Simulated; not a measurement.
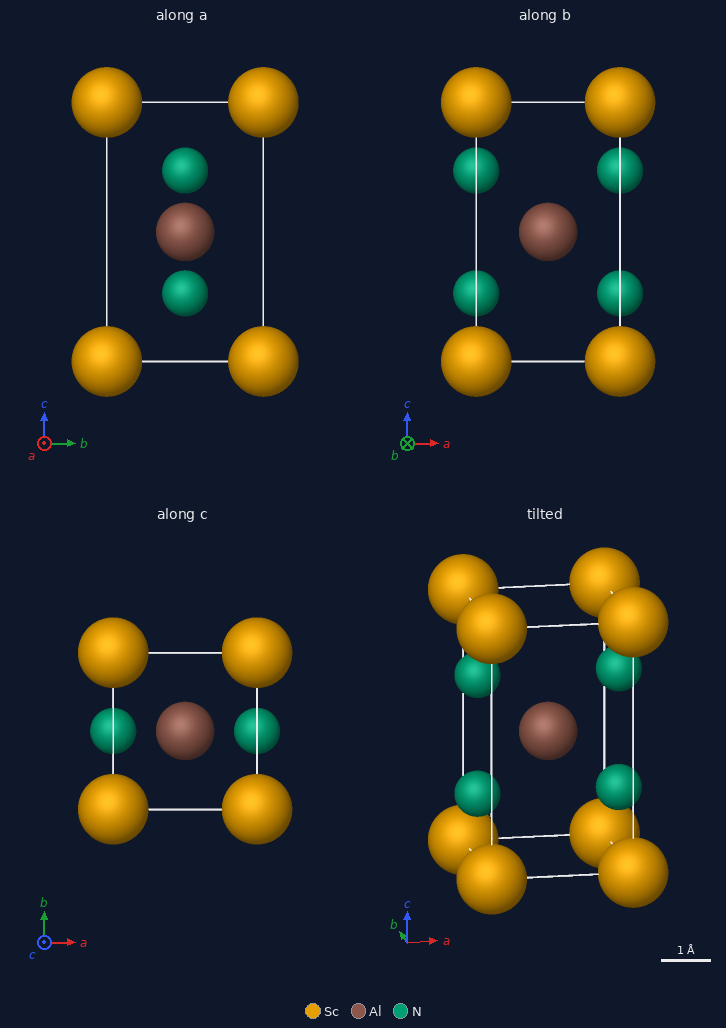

Drawn in the spheres-only manner and seen along the a axis, along the b axis, along the c axis and slightly off an axis. One conventional unit cell is outlined, and atoms on its boundary appear in each equivalent place.

Lattice parameters: a = 2.977 Å, b = 3.241 Å, c = 5.362 Å, α = 90.00°, β = 90.00°, γ = 90.00°. Put a along x and b in the xy plane.

Reconstruct the structure as a POSCAR file, with free fractional coordinates to two decimals.

```
Sc Al N
1.0
     2.977    0.000    0.000
     0.000    3.241    0.000
     0.000    0.000    5.362
Sc Al N
1 1 2
Direct
  0.00 0.00 0.00
  0.50 0.50 0.50
  0.00 0.50 0.26
  0.00 0.50 0.74
```

The structure comes from a structure type filled with these elements by a generator (whether the compound takes this form wasn't checked). Atoms and cell were optimised with the program, DFT PBE, scalar-relativistic, plane waves, PAW.

Cost: the PBE cell relaxation behind this (4 atoms in its input) needed 87 s of wall time on one thread of Arm Neoverse V2, with a peak memory of 0.6 GiB. The host was shared with other jobs. The program was a development build.
